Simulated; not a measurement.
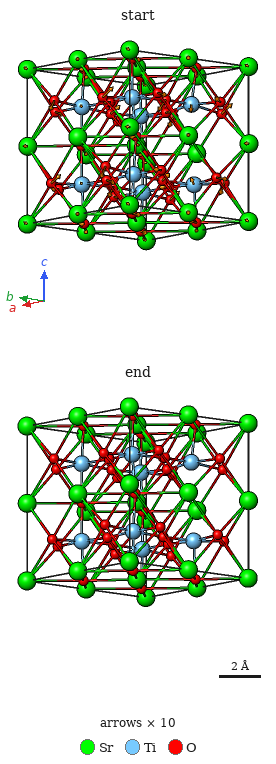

The structure of a defect cell of composition Sr8Ti8O23 before (top) and after (bottom) a relaxation, at one scale. The orange arrows give the displacements, 10 times their true length.

Style: ball-and-stick. Shown: the cell of the calculation, from a free direction.

Theory: DFT, HSE06, PAW, plane waves. Set-up: plane-wave cutoff 420 eV; k-point mesh 1 × 1 × 1; mesh shifted by (0.25, 0.25, 0.25); no spin polarisation; atoms relaxed in a fixed cell; force threshold 0.03 eV/Å; at most 80 steps.

**Summarise the run.**

After 8 geometry steps the energy has fallen by 88.6 meV per cell of the calculation. The largest force component goes from 0.57 to 0.024 eV/Å. The largest moves, 0.082 Å, are those of O atoms. By element the largest moves are O 0.082 Å, Ti 0.045 Å, Sr 0.029 Å. The cell doesn't change. Near-neighbour distances that change, for instance: O–Sr 2.941 → 2.850 Å, O–Sr 3.000 → 2.912 Å, O–Sr 3.054 → 2.967 Å, O–Sr 2.574 → 2.658 Å. Among the angles between lasting bonds that change: Ti–O–Ti 165.3° → 170.4°, Ti–O–Ti 172.1° → 177.1°, Ti–O–Ti 166.7° → 171.5°. Cost: 22 s on 1 × NVIDIA GB200 with 8 threads of Arm Neoverse-V2, peak memory 2.3 GiB.

Limits of the set-up: the periodic images lie only 7.8 Å apart, so the values are limited by the cell's size.
